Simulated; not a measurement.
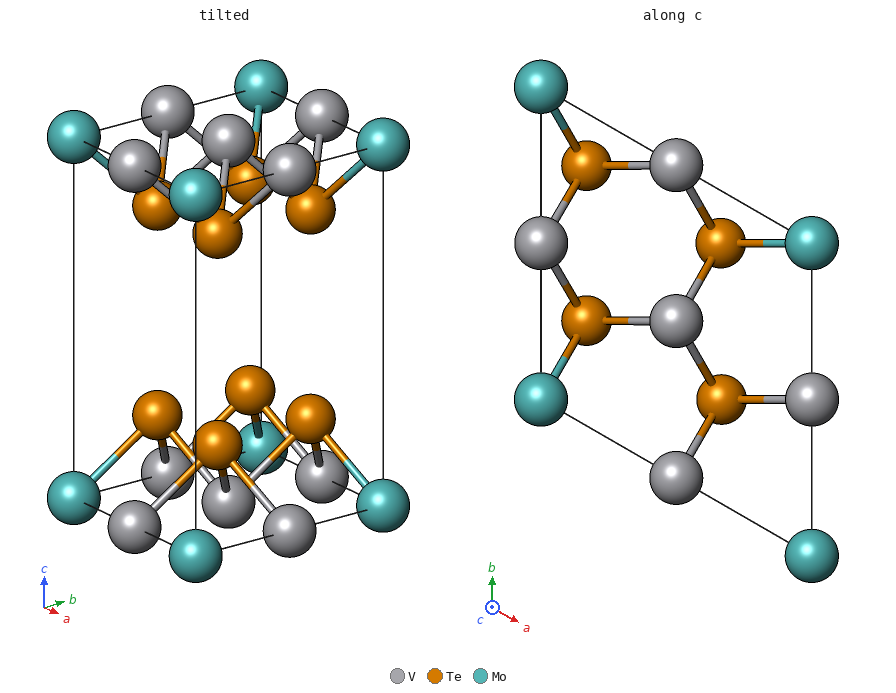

The image is a ball-and-stick drawing of a crystal, viewed slightly off an axis and along the c axis. Atoms at the boundary of the conventional unit cell (the box) are drawn once for each face, edge or corner they touch. Cell: a = 7.16 Å, b = 7.16 Å, c = 8.47 Å, α = 90.00°, β = 90.00°, γ = 120.00°.

It goes back to a structure type filled with these elements by a generator (whether the compound takes this form wasn't checked). Earlier steps of the study, as a rule a relaxation of our own, may have changed the cell and positions, so they can lie some per cent off the listed ones. It went into a calculation with the program.

Question: Caption:

Answer: The structure is one of V$_{3}$Te$_{8}$Mo. Space group P-6m2 (No. 187), lattice primitive hexagonal. Atoms per cell: 12 (3 V, 8 Te, 1 Mo). Each V atom is coordinated by six Te in a trigonal prismatic arrangement at about 2.7 Å. Mo is surrounded by six Te in a trigonal prismatic arrangement at about 2.7 Å. Te takes two kinds of site: 2i with three V in a trigonal pyramidal arrangement at about 2.7 Å; 6n with two V and one Mo in a trigonal pyramidal arrangement (about 2.7 Å to V, 2.7 Å to Mo). The contacts within bonding distance build V3Te8Mo layers parallel to (001).

All computed values are from DFT LDA, scalar-relativistic, plane waves, PAW. Settings: a cutoff energy of 420 eV, Brillouin-zone sampling on a 6×6×6 mesh, Gaussian smearing of 0.1 eV, collinear spins.

Question: Which atoms carry magnetic moments in this run, and how do they order?

Answer: The state reached is ferromagnetic. Sizes: V 0.7 μB; net moment 2.4 μB in the run's cell of 12 atoms.

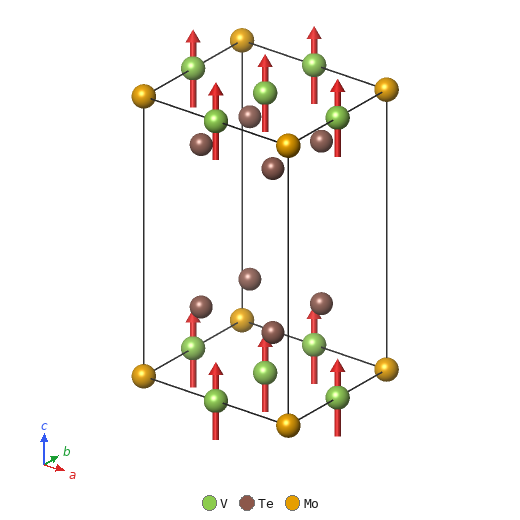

Site moments above 0.25 μB as arrows, small induced ones on non-metal atoms left out (red along the largest or up, blue against, purple across). The run's cell of 12 atoms is drawn.

Question: How large a gap does the method give, if there is one?

Answer: No gap: in this calculation bands cross the Fermi level.

Question: Are forces and stress small enough to call this relaxed?

Answer: No. The largest force is 0.58 eV/Å, on Te. The pressure is -4.4 GPa, so the cell would contract.

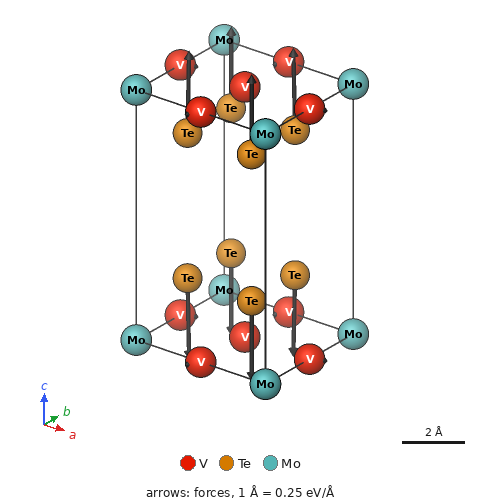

The forces as arrows. The run's cell of 12 atoms is drawn.

Run time: the LDA single point behind this (12 atoms in its input) needed 3.8 min of wall time on 4 threads of Intel Xeon 6975P-C (Granite Rapids), with a peak memory of 4.1 GiB. Launch command: `dft run input.yaml --threads 4 --pin off --max-ram 8192MiB --backend cpu --events-out ev --progress --plain --runs-dir out`. The host was shared with other jobs. The program was a development build.
